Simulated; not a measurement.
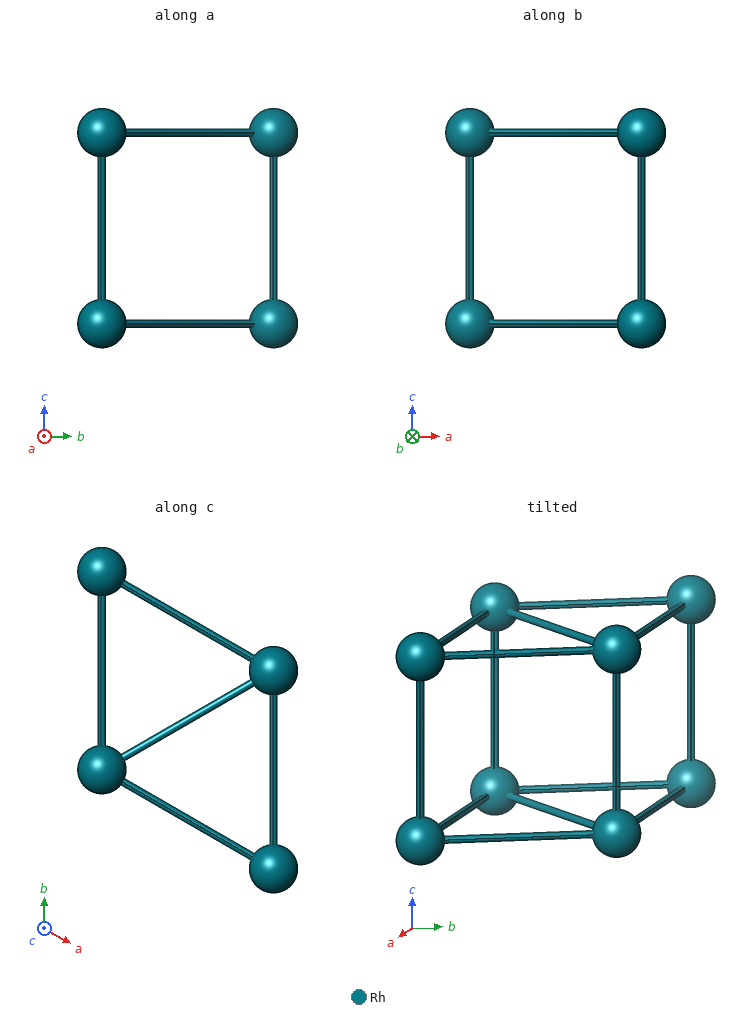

The crystal in a ball-and-stick representation, seen along the a axis, along the b axis, along the c axis and slightly off an axis. The parallelepiped is the conventional unit cell.

Lattice parameters: a = 2.638 Å, b = 2.638 Å, c = 2.543 Å, α = 90.00°, β = 90.00°, γ = 120.00°. Put a along x and b in the xy plane.

Q: Convert the drawing into a POSCAR file.

A:
```
Rh
1.0
     2.638    0.000    0.000
    -1.319    2.284    0.000
     0.000    0.000    2.543
Rh
1
Direct
  0.0000 0.0000 0.0000
```

Starting structure: a random cell made by a generator, so it need not be a real form of the element. The final geometry of a relaxation with the program, DFT PBE, scalar-relativistic, plane waves, PAW is shown.

The PBE cell relaxation behind this took 63 s on one thread of Arm Neoverse N1, with a peak memory of 0.43 GiB. The host was shared, so the time is rough. The program was a development build.
